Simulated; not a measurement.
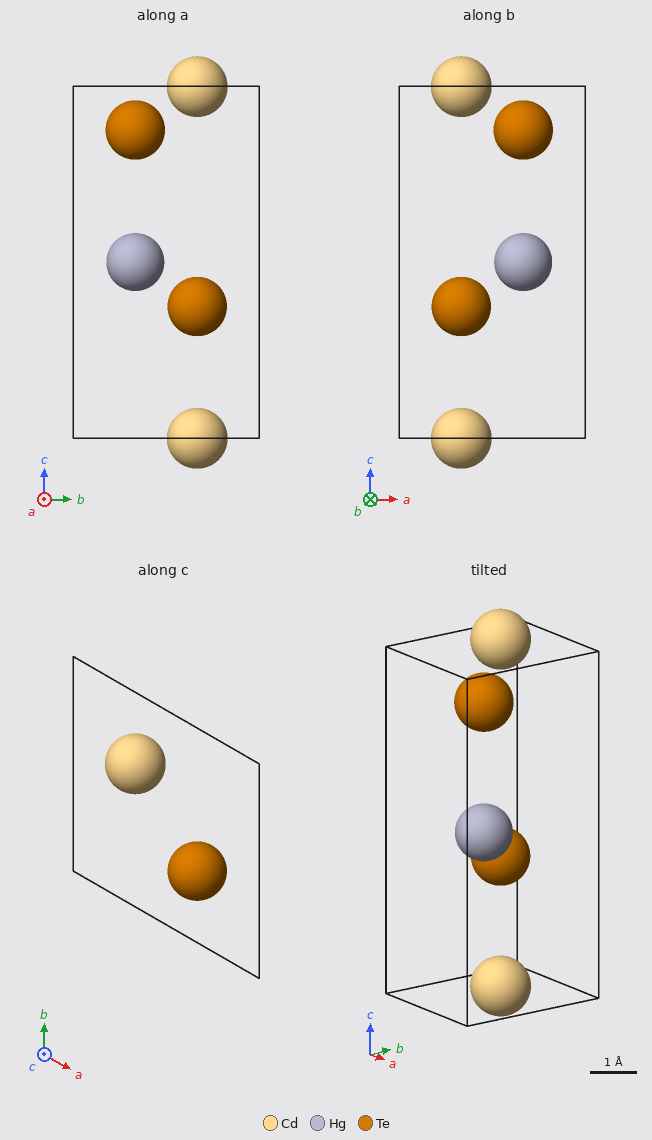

A spheres-only picture of a crystal structure, seen along the a axis, along the b axis, along the c axis and slightly off an axis. One conventional unit cell is framed, with atoms on its boundary repeated.

Lattice parameters: a = 4.6881 Å, b = 4.6881 Å, c = 7.6844 Å, α = 90.000°, β = 90.000°, γ = 120.000°.

Question: Express the structure as a CIF in P1 with every atom of the cell, with free fractional coordinates to two decimals.

Answer:
```cif
data_structure
_symmetry_space_group_name_H-M 'P 1'
_symmetry_Int_Tables_number 1
_cell_length_a 4.6881
_cell_length_b 4.6881
_cell_length_c 7.6844
_cell_angle_alpha 90.000
_cell_angle_beta 90.000
_cell_angle_gamma 120.000
_cell_volume 146.26
loop_
_atom_site_label
_atom_site_type_symbol
_atom_site_fract_x
_atom_site_fract_y
_atom_site_fract_z
_atom_site_occupancy
Cd1 Cd 0.3333 0.6667 0.00 1
Hg1 Hg 0.6667 0.3333 0.50 1
Te1 Te 0.3333 0.6667 0.37 1
Te2 Te 0.6667 0.3333 0.88 1
```

Provenance: a structure type filled with these elements by a generator (whether the compound takes this form wasn't checked). Earlier steps of the study, as a rule a relaxation of our own, may have changed the cell and positions, so they can lie some per cent off the listed ones. A calculation with the program used it as input.

Time and hardware: the PBEsol single point behind this (4 atoms in its input) took 2 min of wall time on one thread of Intel Xeon 6975P-C (Granite Rapids), with a peak memory of 1.1 GiB. The command was `dft run input.yaml --threads 1 --pin off --max-ram 2560MiB --backend cpu --events-out ev --progress --plain --runs-dir out`. The host was shared, so the time is rough. The program was a development build.
